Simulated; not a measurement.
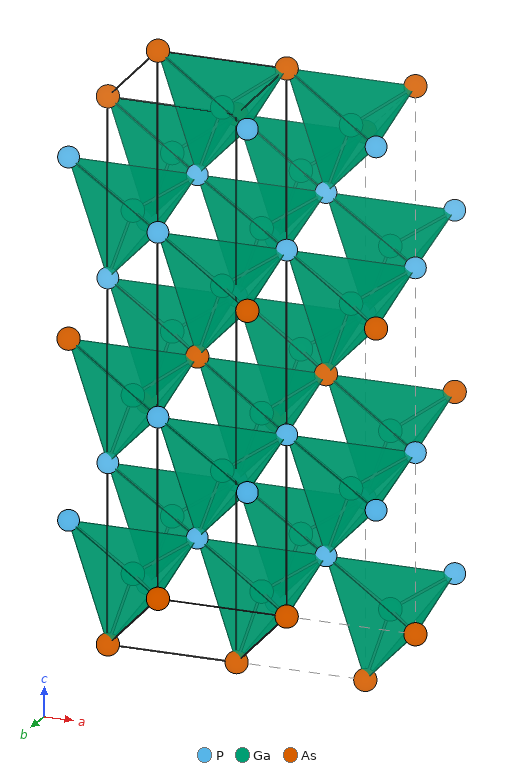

This polyhedral model is shown from a general direction. The solid frame is a single conventional unit cell within a 2×1×1 block. A few atoms beyond the faces are included.

Ga3AsP2, space group I-4m2 (No. 119), a = 3.90 Å, b = 3.90 Å, c = 16.57 Å, α = 90.00°, β = 90.00°, γ = 90.00°.

Theory: difference of finished runs, DFT, PBE0, plane waves, PAW. Numerical settings: a 420 eV plane-wave basis.

> What does the calculation say: metal or gapped?

A semiconductor at this level, with a gap of 2.78 eV.

Its origin is a structure type filled with these elements by a generator (whether the compound takes this form wasn't checked). Earlier steps of the study, as a rule a relaxation of our own, may have changed the cell and positions, so they can lie some per cent off the listed ones. It went into a calculation with the program.
